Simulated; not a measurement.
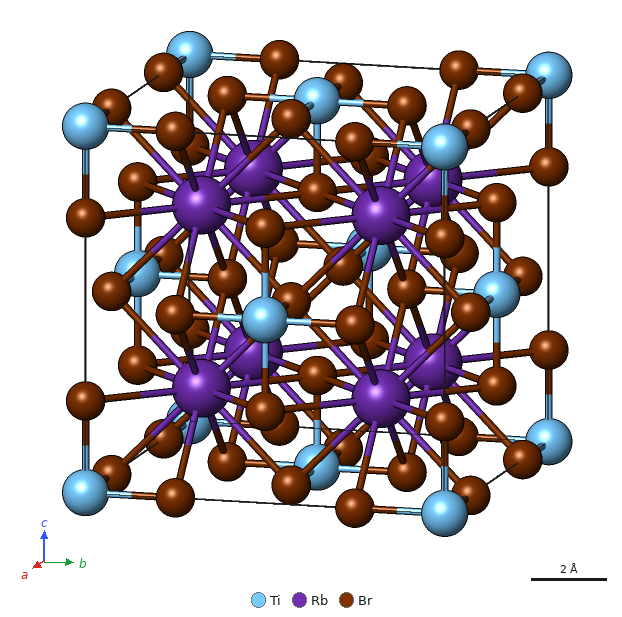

An orthographic ball-and-stick view of the structure, slightly off an axis. The parallelepiped is the conventional unit cell. Cell: a = 10.06 Å, b = 10.06 Å, c = 10.06 Å, α = 90.00°, β = 90.00°, γ = 90.00°.

The model is a generated cell, made by putting these elements into a known structure type (the compound may or may not exist in this form); its atoms and cell weren't optimised. It was run through an electronic-structure code as a DFT input.

Q: In words:

A: Formula: Rb2TiBr6. It belongs to space group Fm-3m (No. 225) and has a face-centred cubic lattice. Content of the cell: 8 Rb, 4 Ti, 24 Br (Z = 4). The Ti atoms are each bonded to six Br in an octahedral arrangement at about 2.5 Å. About every Rb there are twelve Br in a cuboctahedral arrangement at about 3.6 Å. About every Br there are four Rb and one Ti in a distorted square pyramidal arrangement (about 3.6 Å to Rb, 2.5 Å to Ti). With all bonds counted the structure is a three-dimensional framework. Leaving out the bonds to Rb, what remains is separate TiBr6 groups.

The calculation used an electronic-structure code, DFT, PAW plane waves, r2SCAN, with E_cut = 500 eV, k-points about 0.22 Å⁻¹ apart, Gaussian smearing of 0.021 eV, no spin polarisation.

Q: What is the band gap, if any?

A: A semiconductor at this level, with a gap of 1.55 eV on the k-mesh.

Q: What net charge does each kind of atom have (Bader)?

A: Rb +0.85 e; Ti +1.94 e; Br -0.61 e.

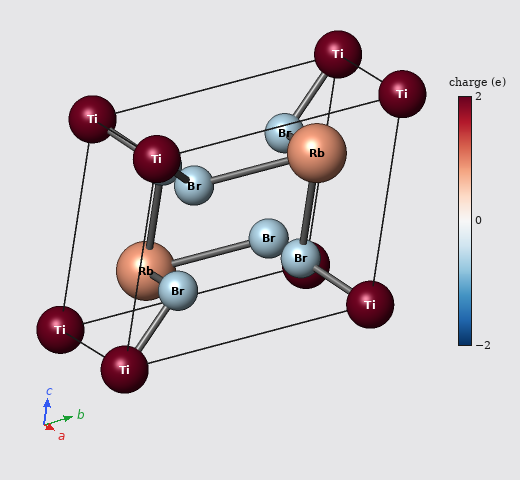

The atoms coloured by those charges. The run's cell of 9 atoms is drawn, so axes and origin can differ from the first picture.

Q: Is this the optimised geometry for these settings?

A: No. The largest force is 0.37 eV/Å, on Br. The pressure is 2.5 GPa, so the cell would expand.

The run behind this (9 atoms in its input) took 1.7 min (wall time) on one thread (processor not recorded). The program was a development build.
